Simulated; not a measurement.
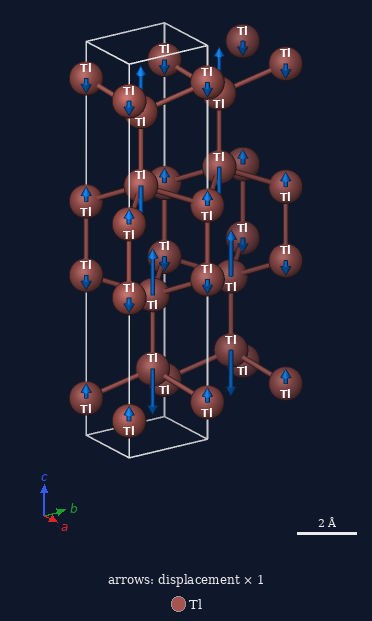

A relaxation of a crystal of Tl (built on the C_194 type) (coarse preliminary run). The starting structure is drawn; blue arrows show the displacements (the part carried along by the change of the cell is left out), at their true length.

A ball-and-stick model of the cell of the calculation, repeated 1 × 2 × 1 with one cell outlined, seen slightly off an axis.

Case: C type (P6_3/mmc, No. 194).

These are results of an electronic-structure code, DFT PBE, scalar-relativistic, plane waves, PAW, not measurements.

Input file:
```yaml
crystal:
  lattice:
    - [4.2351106346, 0.0, 0.0]
    - [-2.1175553172, 3.6677133974, 0.0]
    - [0.0, 0.0, 13.83174569]
  atoms:
    - { symbol: Tl, position: [0.0, 0.0, 0.09375] }
    - { symbol: Tl, position: [0.0, 0.0, 0.59375] }
    - { symbol: Tl, position: [0.0, 0.0, 0.40625] }
    - { symbol: Tl, position: [0.0, 0.0, 0.90625] }
    - { symbol: Tl, position: [0.3333333333, 0.6666666667, 0.15625] }
    - { symbol: Tl, position: [0.6666666667, 0.3333333333, 0.65625] }
    - { symbol: Tl, position: [0.3333333333, 0.6666666667, 0.34375] }
    - { symbol: Tl, position: [0.6666666667, 0.3333333333, 0.84375] }
basis:
  ecutwfc: 420
kpoints:
  mp_grid: { grid: [6, 6, 2] }
hamiltonian:
  xc: pbe
scf:
  occupations: { method: gaussian, width: 0.1 }
  lower_state_search: "off"
output:
  forces: true
  stress: true
  eigenvalues: true
relax:
  adjacent_minimum: "off"
  f_tol: 0.04
  max_steps: 70
  cell: { stress_tol: 0.4 }
```

### Describe the change and its energy.

The energy falls by 9.421 eV per cell of the calculation in 18 accepted moves (21 points after the start). The largest force component goes from 0.14 to 0.028 eV/Å. The pressure goes from 29.35 to 0.10 GPa. The line search rejected the trial step at point 19 of the run, counted from 0. The SCF was repeated twice at an unchanged geometry on a basis and grid sized afresh for the cell, which shifted the energy by 0.138 eV per cell of the calculation at most. The largest moves relative to the cell, 1.65 Å, are those of Tl5, Tl6, Tl7 and Tl8. Tl7 goes along +c. The volume changes by +52.0 %, with a = b 4.235 → 5.188 Å (+22.5 %), c 13.832 → 14.009 Å (+1.3 %). Near-neighbour distances that change, for instance: Tl5–Tl7 2.593 → 5.922 Å, Tl5–Tl8 4.966 → 3.185 Å, Tl1–Tl4 2.593 → 3.694 Å, Tl1–Tl3 4.322 → 3.310 Å. New near contacts form: Tl1–Tl3 (4.32 → 3.31 Å), Tl2–Tl4 (4.32 → 3.31 Å), Tl5–Tl8 (4.97 → 3.18 Å), Tl6–Tl7 (4.97 → 3.18 Å). Near contacts open: Tl1–Tl4 (2.59 → 3.69 Å), Tl2–Tl3 (2.59 → 3.69 Å), Tl5–Tl7 (2.59 → 5.92 Å), Tl6–Tl8 (2.59 → 5.92 Å). Among the angles between lasting bonds that change: Tl6–Tl2–Tl6 109.5° → 105.1°. The space group stays P6_3/mmc (No. 194). The run took roughly 4 core-minutes on a shared host.
